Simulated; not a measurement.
# Band-structure calculation of ScAlN₂ (part 2 of 2)

The same run, continued: ScAlN₂ (P3m1, 4 atoms in the cell); DFT, HSE06, plane waves, PAW, no spin polarisation; cutoff 420 eV, 6×6×4 k-mesh, fixed occupations. The structure was built on a prototype by a generator; it need not be a known phase. The geometry comes from this level: r2SCAN (a point of a series of strains). It belongs to a series of runs on one base structure; here: biaxial_xy strain -1.8%.

Geometry of the input (Å; fractional positions):
```
3.2625  0.0000  0.0000
-1.6312  2.8254  0.0000
0.0000  0.0000  5.1666
Al 0.3333  0.6667  -0.0007
Sc 0.6667  0.3333  0.4892
N  0.3333  0.6667  0.3595
N  0.6667  0.3333  0.9021
```

### Output, continued
```
--- Stress (GPa, compression-positive) ---
        7.236340       0.000000       0.000000
        0.000000       7.236340       0.000000
        0.000000       0.000000       4.283700
  P = ⅓ Tr σ = 6.2521 GPa (62.521 kbar)
--- Band table (eV; the first three rows and the last of 24) ---
  k-point 0: bands = ["-42.7400", "-19.9812", "-19.7403", "-19.7403", "-7.8462", "-5.7626", "3.0600", "5.8389", "5.8389", "6.8228", "6.8228", "6.9552", "12.1953", "14.3431", "14.3431", "16.0707", "17.1528"]
  k-point 1: bands = ["-42.7400", "-19.9864", "-19.7402", "-19.7402", "-7.6473", "-5.9830", "3.2098", "5.8016", "5.8016", "6.4005", "6.8402", "6.8402", "12.8921", "14.5181", "14.5181", "16.1631", "17.1215"]
  k-point 2: bands = ["-42.7400", "-19.9916", "-19.7401", "-19.7401", "-7.3744", "-6.2776", "3.4066", "5.7654", "5.7654", "5.8601", "6.8564", "6.8564", "13.8929", "14.7040", "14.7040", "15.2502", "17.3482"]
  k-point 23: bands = ["-42.6745", "-20.2379", "-20.0432", "-19.8795", "-5.8957", "-5.4618", "2.6519", "3.3877", "5.0248", "5.9803", "6.5083", "7.5477", "11.9786", "13.5194", "15.1949", "16.1118", "16.7248"]
```

### File bands.tsv
```
# k_distance	band_0	band_1	band_2	band_3	band_4	band_5	band_6	band_7	band_8	band_9	band_10	band_11	band_12	band_13	band_14	band_15	band_16
# fermi_ev = 7.547682
# lock_threshold_ev = 1e-6
# [0, 0, 0] at k_distance = 0.000000
# [0.5, 0, 0] at k_distance = 1.111909
# [0.3333333333, 0.3333333333, 0] at k_distance = 1.753870
# [0, 0, 0.5] at k_distance = 3.174498
# [0.5, 0, 0.5] at k_distance = 4.286407
# [0.3333333333, 0.3333333333, 0.5] at k_distance = 4.928368
# levels_relative_to = fermi_ev
# free_energy_ev = -3447.614061
# largest_residual_norms_ev = 9.299e-5 1.883e-4 1.985e-4 1.986e-4 2.765e-4 2.216e-4 1.329e-3 9.547e-4 8.851e-4 9.309e-4 6.602e-4 9.035e-4 1.647e-3 1.959e-3 1.960e-3 1.939e-3 1.213e-3
0.000000	-50.287712	-27.528929	-27.287982	-27.287982	-15.393898	-13.310285	-4.487701	-1.708740	-1.708740	-0.724926	-0.724926	-0.592507	4.647622	6.795424	6.795424	8.523055	9.605085
1.111909	-50.229383	-27.874238	-27.433365	-27.408969	-13.846968	-12.991521	-5.157049	-3.022681	-2.271300	-1.711873	-0.697370	-0.460696	4.900040	6.347242	7.246194	7.520844	8.384177
1.753870	-50.222104	-27.786387	-27.590929	-27.422327	-13.565623	-13.018484	-4.154553	-3.975729	-2.351040	-1.811416	-1.630637	-0.186858	4.459169	6.766057	6.791256	7.086228	9.714626
3.174498	-50.287702	-27.539254	-27.287789	-27.287789	-14.922039	-13.825262	-4.141037	-1.782263	-1.782263	-1.687577	-0.691288	-0.691288	6.345199	7.156306	7.156306	7.702505	9.800486
4.286407	-50.229448	-27.873438	-27.438753	-27.408934	-13.638129	-13.088118	-5.648919	-3.121398	-2.013627	-2.003493	-0.388107	-0.336065	5.039394	6.013686	7.377010	7.791195	8.884698
4.928368	-50.222138	-27.785550	-27.590897	-27.427181	-13.443358	-13.009517	-4.895823	-4.160026	-2.522909	-1.567383	-1.039394	0.000000	4.430947	5.971742	7.647249	8.564128	9.177076
```

### File rho_z.tsv
```
# z_ang	rho[e/angstrom^3]
# format = dft-planar-average/11
# lattice	3.262496248	0.000000000	0.000000000
# lattice	-1.631248124	2.825404631	0.000000000
# lattice	0.000000000	0.000000000	5.166643131
# sites	4
# site	13	-0.000000000	1.883603087	-0.003724581
# site	21	1.631248124	0.941801544	2.527438815
# site	7	-0.000000000	1.883603087	1.857177868
# site	7	1.631248124	0.941801544	4.660733378
0.000000	3.928499e-1
0.143518	2.896756e-1
0.287036	2.152487e-1
0.430554	1.696175e-1
0.574071	1.491480e-1
0.717589	1.482543e-1
0.861107	1.629503e-1
1.004625	1.937774e-1
1.148143	2.456318e-1
1.291661	3.251198e-1
1.435179	4.344930e-1
1.578697	5.602252e-1
1.722214	6.902730e-1
1.865732	8.345825e-1
2.009250	9.953969e-1
2.152768	1.138922e0
2.296286	1.221967e0
2.439804	1.230153e0
2.583322	1.163864e0
2.726839	1.013611e0
2.870357	7.833123e-1
3.013875	5.229195e-1
3.157393	3.077435e-1
3.300911	1.802377e-1
3.444429	1.307553e-1
3.587947	1.289048e-1
3.731464	1.546759e-1
3.874982	2.033451e-1
4.018500	2.771376e-1
4.162018	3.783606e-1
4.305536	4.951297e-1
4.449054	5.925636e-1
4.592572	6.442251e-1
4.736090	6.499349e-1
4.879607	6.059774e-1
5.023125	5.105756e-1
```

### File v_z.tsv
```
# z_ang	v_es[eV]	v_tot[eV]
# format = dft-planar-average/11
# xc	hse06
# density_cutoff_ev	1680
# datasets	Al=:simpson_from_first_knot:soft:fock:shift=0	Sc=:simpson_from_first_knot:soft:fock:shift=0	N=:simpson_from_first_knot:soft:fock:shift=0
# lattice	3.262496248	0.000000000	0.000000000
# lattice	-1.631248124	2.825404631	0.000000000
# lattice	0.000000000	0.000000000	5.166643131
# sites	4
# site	13	-0.000000000	1.883603087	-0.003724581
# site	21	1.631248124	0.941801544	2.527438815
# site	7	-0.000000000	1.883603087	1.857177868
# site	7	1.631248124	0.941801544	4.660733378
0.000000	2.965746e0	-6.894623e0
0.143518	4.504130e0	-4.755402e0
0.287036	5.366017e0	-3.168146e0
0.430554	5.976309e0	-1.794123e0
0.574071	6.924141e0	-3.571615e-1
0.717589	8.257376e0	1.118446e0
0.861107	9.625013e0	2.507391e0
1.004625	1.052393e1	3.203870e0
1.148143	1.055526e1	2.884201e0
1.291661	9.324626e0	1.315100e0
1.435179	6.997788e0	-1.530783e0
1.578697	4.058702e0	-5.106158e0
1.722214	1.159170e0	-8.659875e0
1.865732	-1.279801e0	-1.174947e1
2.009250	-3.142168e0	-1.409088e1
2.152768	-4.296534e0	-1.550596e1
2.296286	-4.676164e0	-1.590035e1
2.439804	-4.352287e0	-1.534355e1
2.583322	-3.542261e0	-1.408354e1
2.726839	-2.274900e0	-1.217179e1
2.870357	-3.264542e-1	-9.412535e0
3.013875	2.066536e0	-6.046827e0
3.157393	4.470672e0	-2.702111e0
3.300911	6.590017e0	6.096231e-2
3.444429	8.339944e0	1.843638e0
3.587947	9.692067e0	3.044600e0
3.731464	1.048193e1	3.637982e0
3.874982	1.067814e1	3.330321e0
4.018500	9.890541e0	1.957093e0
4.162018	7.829308e0	-7.146376e-1
4.305536	4.848351e0	-4.193648e0
4.449054	1.730878e0	-7.721315e0
4.592572	-5.084559e-1	-1.034392e1
4.736090	-1.251606e0	-1.144246e1
4.879607	-5.485604e-1	-1.088882e1
5.023125	1.083468e0	-9.137846e0
```

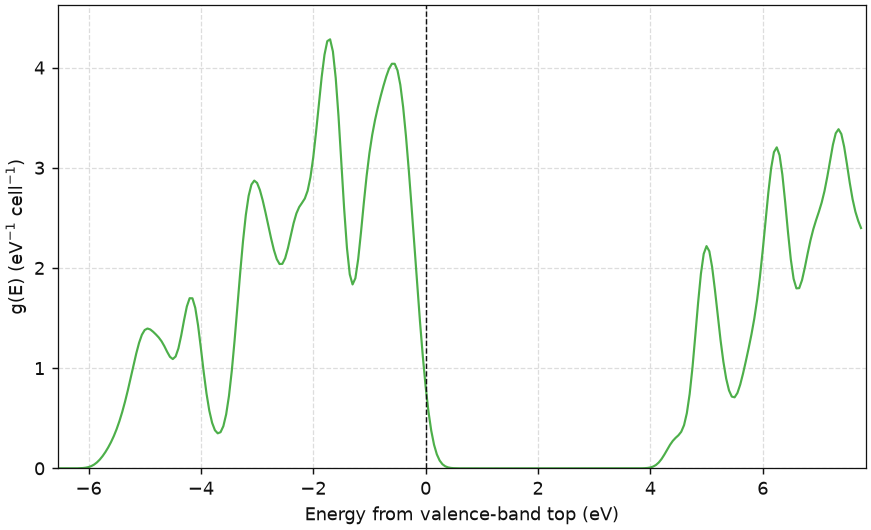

**Figure 1.** Density of states (the curve is built from the levels of the k mesh with Gaussians 0.4 eV wide, which also blur the band edges), with energies from the valence-band top. There is a gap of 4.43 eV on the k-point mesh. Small ripples come from the finite k-point mesh.

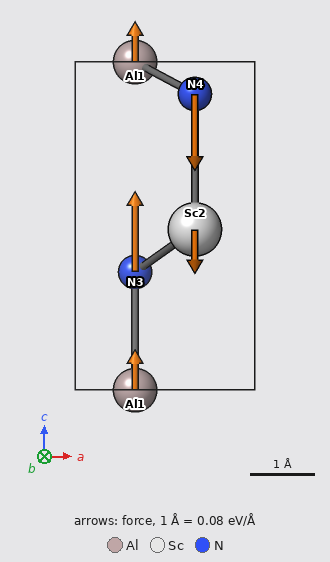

**Figure 2.** Forces on the atoms as orange arrows (ball-and-stick view of the cell of the calculation, along the b axis; atoms are numbered from 1 in the order of the input). The largest act on N3, N4 (0.10 eV/Å); Sc2 (0.06 eV/Å); Al1 (0.05 eV/Å). The geometry is not a stationary point of this energy.

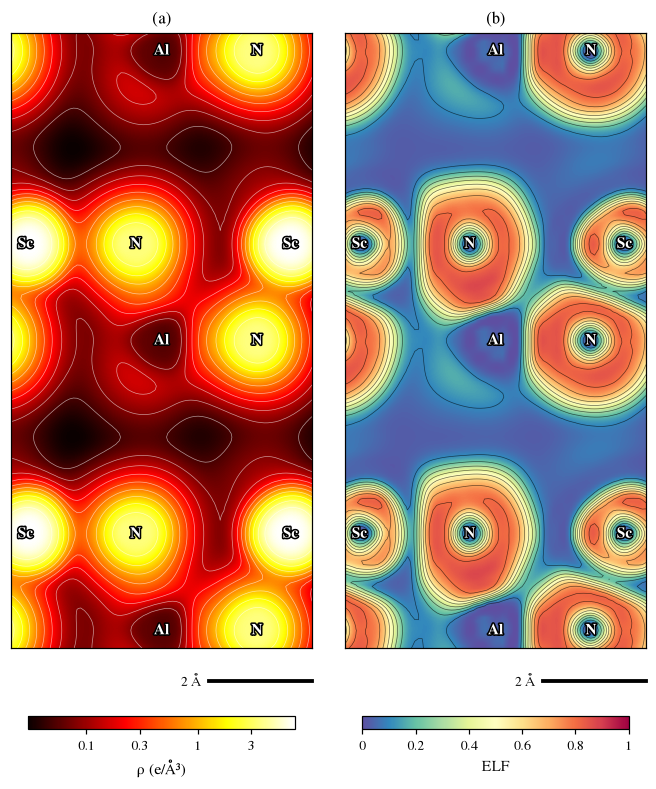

**Figure 3.** (a) valence charge density (pseudo); (b) ELF on the (110) plane of the conventional cell. Atoms in the plane: Al, Sc and N. Sc–N (2.00 Å): ρ at the midpoint is about 0.7 e/Å³; the ELF is about 0.25 at the midpoint. Al–N (1.95 Å): ρ at the midpoint is about 0.62 e/Å³; the ELF is about 0.85 at the midpoint. Sc–N (2.13 Å): the density is about 0.53 e/Å³ at the midpoint; the ELF is about 0.20 at the midpoint. Away from the nuclei the density in this plane falls to 0.03 e/Å³ at its lowest. The strong features right at Sc lie inside the PAW spheres (semicore, d or f shells) and say nothing about bonding. The fields are those of the smooth PAW valence density.

### Results in brief

- outcome: converged
- space group (tolerance 0.01 Å): P3m1 (156)
- electrons treated: 24
- free energy: −3447.6141 eV
- Fermi energy: 7.548 eV
- gap on the k-point mesh: 4.43 eV
- pressure: 6.25 GPa
- largest force (length of the vector): 0.103 eV/Å
- wall time: 18 s (CPU time 61 s)
- peak memory: 1.5 GiB

### Notes

The program warns: the exchange loop's threshold is looser than advised for the stress; the SCF threshold is looser than advised for the printed stress. The cell is under a pressure of 6.3 GPa at this level, so it is not at its volume of zero pressure.
